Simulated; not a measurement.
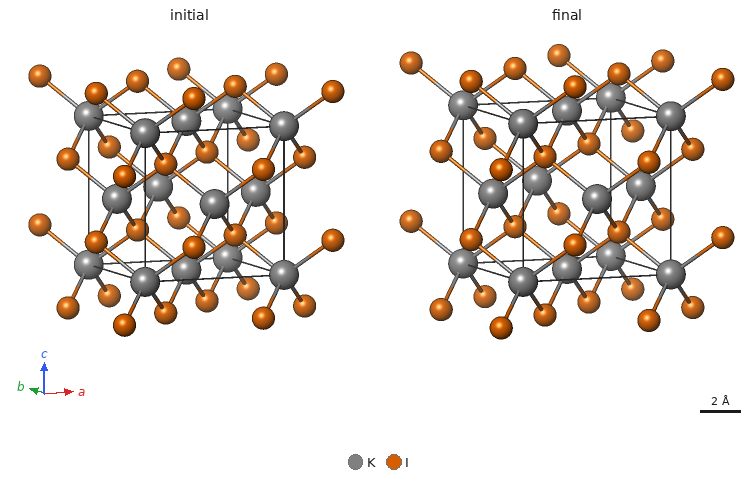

The structure of a crystal of KI (built on the zincblende type) before (left) and after (right) a relaxation, at one scale.

A ball-and-stick model of the conventional cell (4 times the calculation's cell), seen slightly off an axis. Lengths and directions refer to the drawn axes.

Computed with DFT, PBE, plane waves, PAW. (plane-wave cutoff 420 eV; k-point mesh 6 × 6 × 6; occupations fermi dirac; smearing width 0.02 eV; no spin polarisation; cell and atoms relaxed; force threshold 0.005 eV/Å)

Summarise the run.

No atom moves by more than 0.005 Å relative to the cell. Cell: a = b = c 7.516 → 7.995 Å (+6.4 %). Volume +20.4 %. Near-neighbour distances that change, for instance: I–K 3.254 → 3.462 Å. The space group stays F-43m (No. 216). Over 3 accepted moves (4 points after the start) the energy falls by 0.114 eV per cell of the calculation. All forces vanish by symmetry, so only the cell relaxes. The pressure goes from 2.02 to −0.01 GPa. The SCF was repeated once at an unchanged geometry on a basis and grid sized afresh for the cell, which shifted the energy by 0.7 meV per cell of the calculation at most. Cost: 7.9 s on 2 threads of Arm Neoverse V1, with other jobs on the host, peak memory 0.39 GiB.
